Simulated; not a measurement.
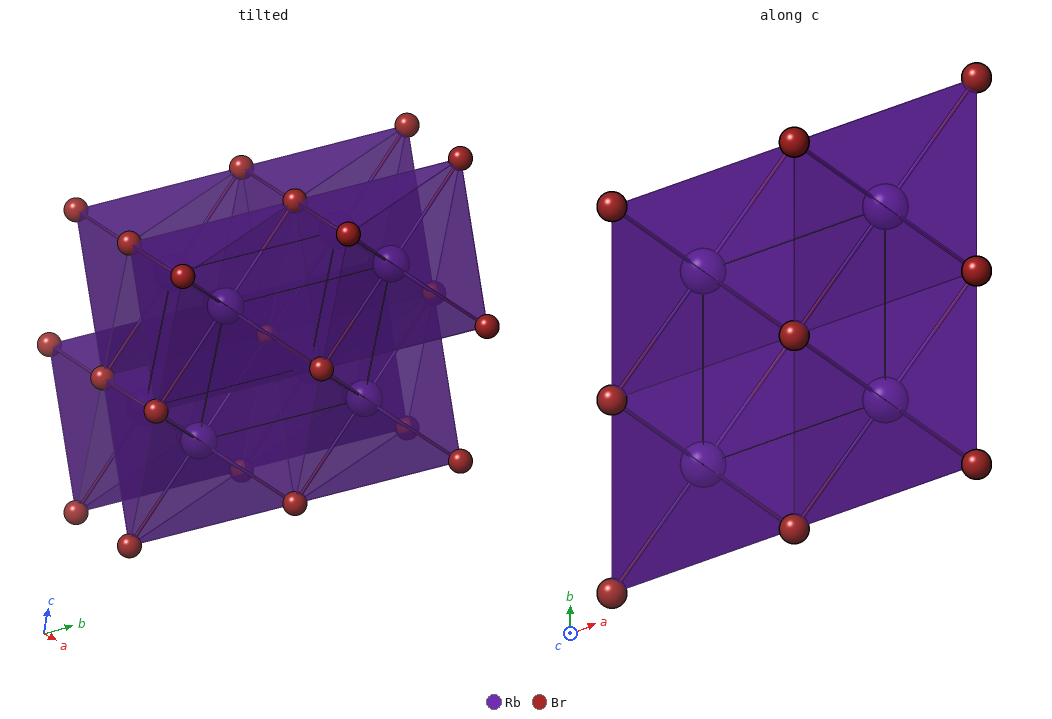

The crystal in a polyhedral representation, seen slightly off an axis and along the c axis. One simulation cell is outlined, and atoms on its boundary appear in each equivalent place. Some neighbours outside the box are added.

Input for the calculation:
```yaml
crystal:
  lattice:
    - [0.0, 3.4608261569, 3.4608261569]
    - [3.4608261569, 0.0, 3.4608261569]
    - [3.4608261569, 3.4608261569, 0.0]
  atoms:
    - { symbol: Rb, position: [0.0, 0.0, 0.0] }
    - { symbol: Br, position: [0.5, 0.5, 0.5] }
kpoints:
  mp_grid: { grid: [4, 4, 4] }
hamiltonian:
  xc: hse06
scf:
  occupations: { method: fixed }
gw:
  n_empty_bands: 454
  ecut_chi: 180
  qp_bands: [v2, c2]
  qp_kpoints: band_edges
  screening: { model: contour_deformation }
```

Electronic-structure method: unnamed code, G0W0 on HSE06, plane waves, PAW. Parameters: plane-wave cutoff 420 eV, the zone sampled with 4×4×4 points, no spin polarisation.

**Predict the gap.**

An insulator with a GW gap of 7.40 eV on the k-mesh; by the Kohn–Sham levels that the GW step starts from, with a gap of 5.44 eV, direct.

It goes back to a structure type filled with these elements by a generator (whether the compound takes this form wasn't checked). Earlier steps of the study may have refined or changed the cell and positions. The program was used for an electronic-structure calculation on it.

Time and hardware: the run behind this (2 atoms in its input) needed 37 s of wall time on one NVIDIA H100 GPU, with one thread of AMD EPYC 7R13 (Zen 3). The host was shared, so the time is rough. The program was a development build.
